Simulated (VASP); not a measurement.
# Run report: NaI, single-point calculation

System: NaI (P4/mmm, 2 atoms in the cell).
Method: DFT, plane waves, PAW, settings varied from a PBE run (VASP 6.6.1).

The structure was built on a prototype by a generator. The geometry comes from this level: r2SCAN (a point of a series of strains).

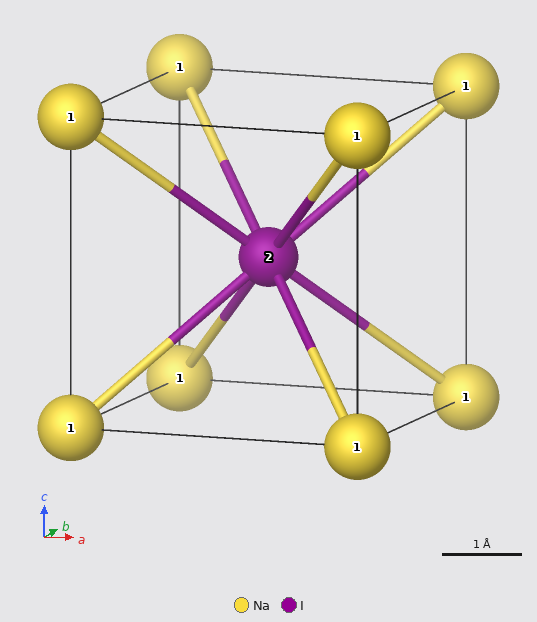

Fig. 1: The structure (ball-and-stick view of the cell of the calculation, seen slightly off an axis; atoms are numbered from 1 in the order of the input). Near neighbours in the crystal (not all of them lie inside the picture): Na has 8 I at 3.43 Å; I has 8 Na at 3.43 Å.

### INCAR
```
ENCUT = 520.000000
SIGMA = 0.020000
EDIFF = 1.00e-07
GGA = PE
PREC = Accurate
IBRION = -1
ISIF = 2
ISMEAR = -1
NBANDS = 14
NELM = 120
NSW = 0
LASPH = .TRUE.
LCHARG = .FALSE.
LWAVE = .FALSE.
LREAL = .FALSE.
ALGO = Conjugate
```

### KPOINTS
```
KPOINTS created by Atomic Simulation Environment
0
Monkhorst-Pack
6 6 6
0 0 0
```

### POSCAR
```
Na I
 1.0000000000000000
     3.9225530217000002    0.0000000000000000    0.0000000000000000
     0.0000000000000000    3.9225530217000002    0.0000000000000000
     0.0000000000000000    0.0000000000000000    4.0405366932000000
 Na  I
   1   1
Cartesian
  0.0000000000000000  0.0000000000000000  0.0000000000000000
  1.9612765108500001  1.9612765108500001  2.0202683466000004
```

Launch command:
```bash
mpirun -np 1 vasp_std
```

### OSZICAR
```
N       E                     dE             d eps       ncg     rms           ort
DAV:   1     0.830175806262E+02    0.83018E+02   -0.66975E+03   252   0.103E+03
DAV:   2     0.939654273553E+00   -0.82078E+02   -0.75555E+02   252   0.221E+02
DAV:   3    -0.502510829573E+01   -0.59648E+01   -0.59304E+01   252   0.595E+01
DAV:   4    -0.516253409478E+01   -0.13743E+00   -0.13740E+00   252   0.919E+00
DAV:   5    -0.516614401760E+01   -0.36099E-02   -0.36099E-02   252   0.146E+00
SDA:   6    -0.495578689858E+01    0.21036E+00   -0.36099E-02   252   0.274E+00   0.000E+00
CGA:   7    -0.503104867229E+01   -0.75262E-01   -0.75375E-01   252   0.737E-01  -0.106E-02
CGA:   8    -0.504303022620E+01   -0.11982E-01   -0.11979E-01   252   0.140E-01   0.909E-04
CGA:   9    -0.504866224650E+01   -0.56320E-02   -0.56330E-02   252   0.274E-02  -0.461E-05
CGA:  10    -0.504955401499E+01   -0.89177E-03   -0.89155E-03   252   0.674E-03   0.223E-05
CGA:  11    -0.504969330610E+01   -0.13929E-03   -0.13947E-03   252   0.140E-03   0.695E-05
CGA:  12    -0.504973583204E+01   -0.42526E-04   -0.42397E-04   252   0.158E-04   0.188E-05
CGA:  13    -0.504974093308E+01   -0.51010E-05   -0.50027E-05   252   0.459E-05   0.132E-05
SDA:  14    -0.504974211976E+01   -0.11867E-05   -0.11925E-05   252   0.142E-05   0.118E-05
SDA:  15    -0.504974266185E+01   -0.54209E-06   -0.50281E-06   252   0.563E-06   0.355E-06
SDA:  16    -0.504974279462E+01   -0.13277E-06   -0.13655E-06   252   0.287E-06   0.296E-06
SDA:  17    -0.504974287769E+01   -0.83077E-07   -0.78890E-07   252   0.166E-06   0.198E-06
   1 F= -.50497429E+01 E0= -.50497429E+01  d E =-.142041E-11
```

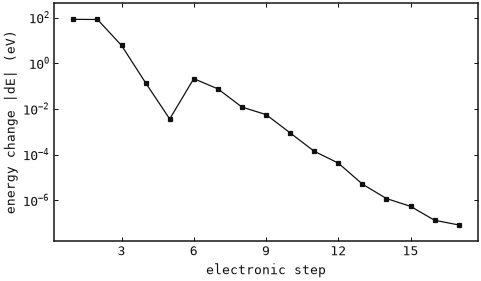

Fig. 2: Convergence of the self-consistent field: energy change |dE| against the electronic step. It takes 17 electronic steps. The density is held fixed in the first few steps, and dE rises again when its update begins.

### Parts of OUTCAR
```
k-points           NKPTS =     18   k-points in BZ     NKDIM =     18   number of bands    NBANDS=     14

   NELECT =      14.0000    total number of electrons

   dimension x,y,z NGX =    30 NGY =   30 NGZ =   30
   dimension x,y,z NGXF=    60 NGYF=   60 NGZF=   60

  energy-cutoff  :      520.00
  volume of cell :       62.17
      direct lattice vectors                 reciprocal lattice vectors
     3.922553022  0.000000000  0.000000000     0.254936006  0.000000000  0.000000000
     0.000000000  3.922553022  0.000000000     0.000000000  0.254936006  0.000000000
     0.000000000  0.000000000  4.040536693     0.000000000  0.000000000  0.247491874

 k-points in reciprocal lattice and weights: KPOINTS created by Atomic Simulation Env
   0.08333333  0.08333333  0.08333333       0.037
   0.25000000  0.08333333  0.08333333       0.074
   0.41666667  0.08333333  0.08333333       0.074
   0.25000000  0.25000000  0.08333333       0.037
   0.41666667  0.25000000  0.08333333       0.074
   0.41666667  0.41666667  0.08333333       0.037
   0.08333333  0.08333333  0.25000000       0.037
   0.25000000  0.08333333  0.25000000       0.074
   0.41666667  0.08333333  0.25000000       0.074
   0.25000000  0.25000000  0.25000000       0.037
   0.41666667  0.25000000  0.25000000       0.074
   0.41666667  0.41666667  0.25000000       0.037
   0.08333333  0.08333333  0.41666667       0.037
   0.25000000  0.08333333  0.41666667       0.074
   0.41666667  0.08333333  0.41666667       0.074
   0.25000000  0.25000000  0.41666667       0.037
   0.41666667  0.25000000  0.41666667       0.074
   0.41666667  0.41666667  0.41666667       0.037

 E-fermi :   2.7342

 k-point     1 :       0.0833    0.0833    0.0833
  band No.  band energies     occupation
      1     -21.2483      2.00000
      2     -21.2482      2.00000
      3     -21.2437      2.00000
      4      -9.5479      2.00000
      5       1.2512      2.00000
      6       1.5170      2.00000
      7       1.6164      2.00000
      8       5.5351      0.00000
      9       8.2585      0.00000
     10       8.4595      0.00000
     11      12.2734      0.00000
     12      12.8261      0.00000
     13      13.0000      0.00000
     14      14.7913      0.00000

 k-point     2 :       0.2500    0.0833    0.0833
  band No.  band energies     occupation
      1     -21.2533      2.00000
      2     -21.2478      2.00000
      3     -21.2432      2.00000
      4      -9.3809      2.00000
      5       0.0909      2.00000
      6       1.4845      2.00000
      7       1.7470      2.00000
      8       6.4207      0.00000
      9       8.7153      0.00000
     10       9.4927      0.00000
     11      10.9649      0.00000
     12      11.3827      0.00000
     13      13.0514      0.00000
     14      13.7013      0.00000

 k-point     3 :       0.4167    0.0833    0.0833
  band No.  band energies     occupation
      1     -21.2584      2.00000
      2     -21.2473      2.00000
      3     -21.2427      2.00000
      4      -9.1968      2.00000
      5      -0.9166      2.00000
      6       1.6895      2.00000
      7       1.9410      2.00000
      8       7.2995      0.00000
      9       8.5743      0.00000
     10       9.3062      0.00000
     11       9.9522      0.00000
     12      11.3156      0.00000
     13      12.6662      0.00000
     14      13.6332      0.00000

 k-point     4 :       0.2500    0.2500    0.0833
  band No.  band energies     occupation
      1     -21.2529      2.00000
      2     -21.2525      2.00000
      3     -21.2427      2.00000
      4      -9.2223      2.00000
      5       0.1999      2.00000
      6       0.5204      2.00000
      7       1.6769      2.00000
      8       7.1071      0.00000
      9       8.3412      0.00000
     10      10.1287      0.00000
     11      10.8354      0.00000
     12      11.2482      0.00000
     13      11.9541      0.00000
     14      14.0725      0.00000

 k-point     5 :       0.4167    0.2500    0.0833
  band No.  band energies     occupation
      1     -21.2576      2.00000
      2     -21.2520      2.00000
      3     -21.2422      2.00000
      4      -9.0484      2.00000
      5      -0.6344      2.00000
      6       0.6632      2.00000
      7       1.8733      2.00000
      8       6.8438      0.00000
      9       8.3095      0.00000
     10       9.4176      0.00000
     11      10.9616      0.00000
     12      11.8271      0.00000
     13      12.1093      0.00000
     14      14.5512      0.00000

 k-point     6 :       0.4167    0.4167    0.0833
  band No.  band energies     occupation
      1     -21.2568      2.00000
      2     -21.2567      2.00000
      3     -21.2418      2.00000
      4      -8.8866      2.00000
      5      -0.3207      2.00000
      6      -0.2525      2.00000
      7       2.0650      2.00000
      8       5.6219      0.00000
      9       9.0475      0.00000
     10       9.8153      0.00000
     11      10.1584      0.00000
     12      12.2766      0.00000
     13      12.2967      0.00000
     14      13.5492      0.00000

 k-point     7 :       0.0833    0.0833    0.2500
  band No.  band energies     occupation
      1     -21.2480      2.00000
      2     -21.2479      2.00000
      3     -21.2475      2.00000
      4      -9.4095      2.00000
      5      -0.0100      2.00000
      6       1.6660      2.00000
      7       1.7590      2.00000
      8       6.5548      0.00000
      9       8.8239      0.00000
     10       9.2545      0.00000
     11      11.0375      0.00000
     12      11.1474      0.00000
     13      13.2273      0.00000
     14      13.9075      0.00000

 k-point     8 :       0.2500    0.0833    0.2500
  band No.  band energies     occupation
      1     -21.2528      2.00000
      2     -21.2475      2.00000
      3     -21.2468      2.00000
      4      -9.2509      2.00000
      5       0.1360      2.00000
      6       0.4602      2.00000
      7       1.8931      2.00000
      8       7.1510      0.00000
      9       8.3791      0.00000
     10      10.0623      0.00000
     11      10.8713      0.00000
     12      11.2214      0.00000
     13      12.0701      0.00000
     14      14.2086      0.00000

 k-point     9 :       0.4167    0.0833    0.2500
  band No.  band energies     occupation
      1     -21.2577      2.00000
      2     -21.2470      2.00000
      3     -21.2462      2.00000
      4      -9.0769      2.00000
      5      -0.6645      2.00000
      6       0.5764      2.00000
      7       2.0842      2.00000
      8       6.6373      0.00000
      9       8.5475      0.00000
     10       9.6914      0.00000
     11      10.8209      0.00000
     12      11.9559      0.00000
     13      12.3299      0.00000
     14      14.5084      0.00000

 k-point    10 :       0.2500    0.2500    0.2500
  band No.  band energies     occupation
      1     -21.2524      2.00000
      2     -21.2520      2.00000
      3     -21.2462      2.00000
      4      -9.0976      2.00000
      5       0.3025      2.00000
      6       0.6572      2.00000
      7       0.6981      2.00000
      8       7.3325      0.00000
      9       8.7279      0.00000
     10       8.7995      0.00000
     11      10.7326      0.00000
     12      11.7900      0.00000
     13      11.9744      0.00000
     14      14.5092      0.00000

 k-point    11 :       0.4167    0.2500    0.2500
  band No.  band energies     occupation
      1     -21.2570      2.00000
      2     -21.2517      2.00000
      3     -21.2456      2.00000
      4      -8.9300      2.00000
      5      -0.4048      2.00000
      6       0.7317      2.00000
      7       0.9094      2.00000
      8       6.7993      0.00000
      9       7.7194      0.00000
     10       8.7376      0.00000
     11      11.3692      0.00000
     12      12.2053      0.00000
     13      12.8945      0.00000
     14      14.1543      0.00000

 k-point    12 :       0.4167    0.4167    0.2500
  band No.  band energies     occupation
      1     -21.2564      2.00000
      2     -21.2563      2.00000
      3     -21.2451      2.00000
      4      -8.7700      2.00000
      5      -0.1195      2.00000
      6      -0.0628      2.00000
      7       1.0383      2.00000
      8       6.0244      0.00000
      9       7.7410      0.00000
     10       7.8918      0.00000
     11      11.4139      0.00000
     12      11.8498      0.00000
     13      14.5682      0.00000
     14      14.6099      0.00000

 k-point    13 :       0.0833    0.0833    0.4167
  band No.  band energies     occupation
      1     -21.2513      2.00000
      2     -21.2476      2.00000
      3     -21.2475      2.00000
      4      -9.2592      2.00000
      5      -0.9163      2.00000
      6       1.8415      2.00000
      7       1.9145      2.00000
      8       7.4574      0.00000
      9       8.6141      0.00000
     10       9.3650      0.00000
     11       9.9937      0.00000
     12      11.4199      0.00000
     13      12.7353      0.00000
     14      13.8865      0.00000

 k-point    14 :       0.2500    0.0833    0.4167
  band No.  band energies     occupation
      1     -21.2523      2.00000
      2     -21.2505      2.00000
      3     -21.2471      2.00000
      4      -9.1104      2.00000
      5      -0.6263      2.00000
      6       0.5972      2.00000
      7       2.0530      2.00000
      8       6.7317      0.00000
      9       8.5842      0.00000
     10       9.6238      0.00000
     11      11.0615      0.00000
     12      11.9887      0.00000
     13      12.3341      0.00000
     14      14.4701      0.00000

 k-point    15 :       0.4167    0.0833    0.4167
  band No.  band energies     occupation
      1     -21.2571      2.00000
      2     -21.2497      2.00000
      3     -21.2467      2.00000
      4      -8.9480      2.00000
      5      -0.3683      2.00000
      6      -0.2545      2.00000
      7       2.2398      2.00000
      8       5.4869      0.00000
      9       9.3230      0.00000
     10      10.0362      0.00000
     11      10.4058      0.00000
     12      12.5091      0.00000
     13      12.6706      0.00000
     14      13.8377      0.00000

 k-point    16 :       0.2500    0.2500    0.4167
  band No.  band energies     occupation
      1     -21.2520      2.00000
      2     -21.2516      2.00000
      3     -21.2497      2.00000
      4      -8.9632      2.00000
      5      -0.3598      2.00000
      6       0.7238      2.00000
      7       0.8985      2.00000
      8       6.8053      0.00000
      9       7.7278      0.00000
     10       8.8813      0.00000
     11      11.6732      0.00000
     12      12.3087      0.00000
     13      12.9244      0.00000
     14      13.9342      0.00000

 k-point    17 :       0.4167    0.2500    0.4167
  band No.  band energies     occupation
      1     -21.2565      2.00000
      2     -21.2513      2.00000
      3     -21.2490      2.00000
      4      -8.8029      2.00000
      5      -0.1385      2.00000
      6      -0.0278      2.00000
      7       1.0517      2.00000
      8       5.9286      0.00000
      9       7.8572      0.00000
     10       8.0003      0.00000
     11      11.5482      0.00000
     12      12.3093      0.00000
     13      14.2696      0.00000
     14      14.7840      0.00000

 k-point    18 :       0.4167    0.4167    0.4167
  band No.  band energies     occupation
      1     -21.2558      2.00000
      2     -21.2558      2.00000
      3     -21.2484      2.00000
      4      -8.6452      2.00000
      5       0.1105      2.00000
      6       0.1535      2.00000
      7       0.2409      2.00000
      8       6.4639      0.00000
      9       6.7822      0.00000
     10       6.7987      0.00000
     11       9.9754      0.00000
     12      14.9022      0.00000
     13      15.5242      0.00000
     14      15.6272      0.00000

  Total        0.7874154      0.7874154      0.1621452      0.0000000      0.0000000      0.0000000
  in kB       20.2926031     20.2926031      4.1786684      0.0000000      0.0000000      0.0000000
  external PRESSURE =      14.9212915 kB  Pullay stress =       0.0000000 kB

 POSITION                                       TOTAL-FORCE (eV/Angst)
 -----------------------------------------------------------------------------------
      0.00000      0.00000      0.00000         0.000000      0.000000      0.000000
      1.96128      1.96128      2.02027         0.000000      0.000000      0.000000
 -----------------------------------------------------------------------------------
    total drift:                                0.000000     -0.000000     -0.000000

  FREE ENERGIE OF THE ION-ELECTRON SYSTEM (eV)
  ---------------------------------------------------
  free  energy   TOTEN  =        -5.0497428777 eV

  energy  without entropy=       -5.0497428777  energy(sigma->0) =       -5.04974288
```

### Results in brief

```json
{"quantity": "outcome", "value": "converged"}
{"quantity": "space group (tolerance 0.01 Å)", "value": "P4/mmm (123)"}
{"quantity": "electrons treated", "value": "14"}
{"quantity": "free energy", "value": "−5.0497 eV"}
{"quantity": "Fermi energy", "value": "2.734 eV"}
{"quantity": "band gap", "value": "3.25 eV"}
{"quantity": "pressure", "value": "1.49 GPa"}
{"quantity": "largest force (length of the vector)", "value": "under 0.001 eV/Å"}
{"quantity": "hardware", "value": "1 CPU thread, shared host"}
{"quantity": "wall time", "value": "13 s"}
{"quantity": "peak memory", "value": "0.17 GiB"}
```

### Notes

Settings noted for this run: ALGO = Conjugate.

Hardware: one MPI rank of Intel Xeon 6975P-C. The machine was shared with other jobs.
